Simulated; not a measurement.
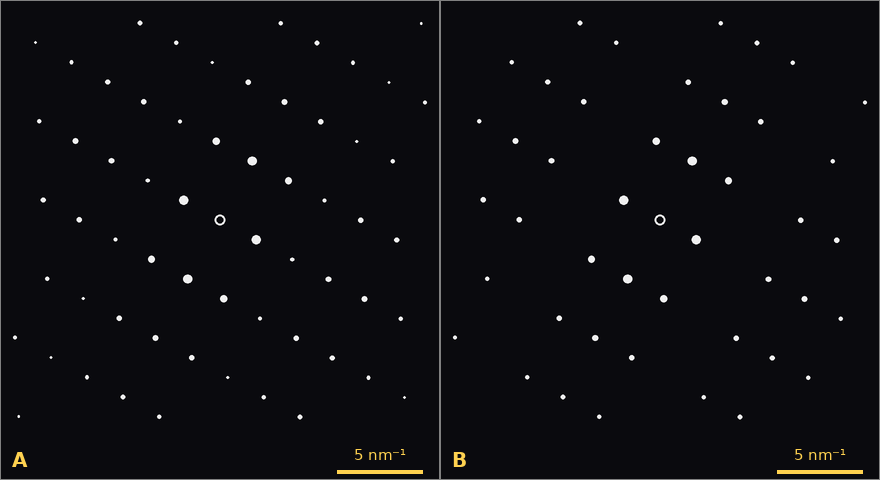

Two kinematic electron diffraction simulations (200 kV, B = 0.5 Å²) along [211] of ThSb, space group F-43m (No. 216), a = 7.083 Å. In one, Th and Sb are ordered as in the structure; in the other they share their sites at random (average scattering factor, positions unchanged, diffuse scattering left out). Structure: the geometry relaxed with DFT PBE, scalar-relativistic, plane waves, PAW; the starting structure was generated, so it need not be a known form of this composition.

Which pattern belongs to the ordered crystal, and which reflections tell?

A is ordered. It has difference reflections such as 2 -2 -2, 2 -4 0, 2 0 -4 (d = 2.04 Å for the first), whose structure factor is proportional to f(Th) − f(Sb); they vanish when the two elements are mixed, although the lattice stays the same for some or all of them: the mixed structure has higher symmetry or its sites cancel there.

Timing: the PBE elastic-constant run behind this (2 atoms in its input) took 2.4 min of wall time on 2 threads (processor not recorded). The program was a development build.
